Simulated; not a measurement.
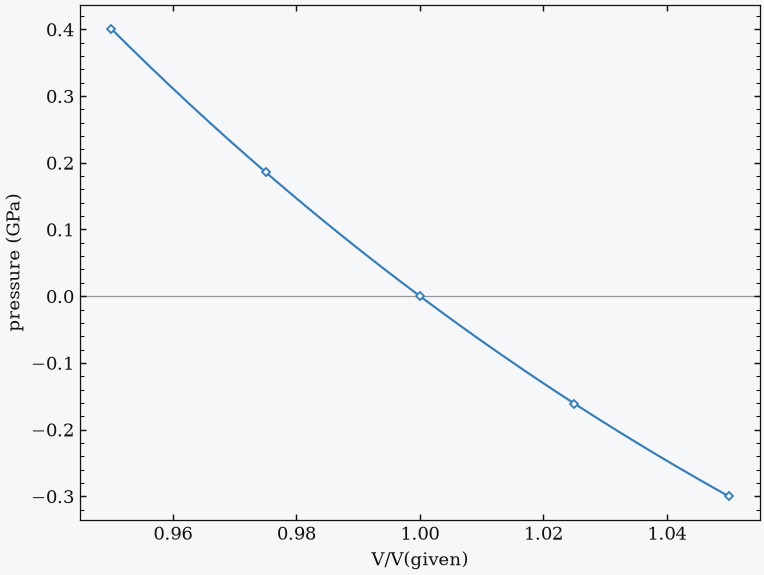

How it was computed, with an electronic-structure code: periodic Kohn-Sham DFT of a crystal at fixed atoms, scaled to the stated factor times the given cell; pressure positive in compression. Level: PBE.

```csv
setting,value
method,frozen-core PAW
relativity,scalar
k mesh,11×11×11
occupations,Fermi–Dirac
smearing width,0.08 eV
wave cutoff,420 eV
PAW set,soft_2
```

Cell as given: a = 5.794 Å, b = 5.794 Å, c = 5.794 Å, α = 60.00°, β = 60.00°, γ = 60.00°; 2 atoms.

Pressure against V/V(given) for CsBr, space group F-43m (No. 216) (cell built by us, not taken from a database).

V(given) is 68.77 Å³/atom.

The pressure falls from 0.401 GPa at V/V(given) 0.950 to −0.300 GPa at 1.050, and changes sign near 1.000. The volume at zero pressure from a fit of the pressures is 68.8 Å³/atom. The bulk modulus from that fit is 6.96 GPa.

Limits of the calculation: no spin-orbit coupling on heavy atoms.

Input of one of the runs behind the figure:
```
crystal:
  lattice:
    - [0.0, 4.0970737336, 4.0970737336]
    - [4.0970737336, 0.0, 4.0970737336]
    - [4.0970737336, 4.0970737336, 0.0]
  atoms:
    - { symbol: Cs, position: [0.0, 0.0, 0.0] }
    - { symbol: Br, position: [0.25, 0.25, 0.25] }
kpoints:
  mp_grid: { grid: [11, 11, 11] }
  band_path:
    path:
      - [0.0, 0.0, 0.0]
      - [-0.5, -0.5, 0.0]
      - [-0.375, -0.375, 0.25]
      - [-0.375, 0.0, 0.375]
      - [0.0, 0.0, 0.0]
      - [0.0, 0.0, 0.5]
      - [-0.5, -0.25, 0.25]
      - [-0.5, -0.5, 0.0]
    npoints: 8
scf:
  occupations: { method: fermi_dirac, width: 0.08 }
hamiltonian:
  xc: pbe
  pseudopotentials: { kind: paw }
output:
  forces: true
  stress: true
  eigenvalues: true
  efg: { contact_densities: true }
  populations: true
  bader: true
  dos: { projected: true, de: 0.2, e_range: [-14, 8] }
```

Cost: 5 timed runs behind this (inputs of 2 atoms) took 10 to 26 s of wall time each (median 11 s), on one thread (processor not recorded). The program was a development build.
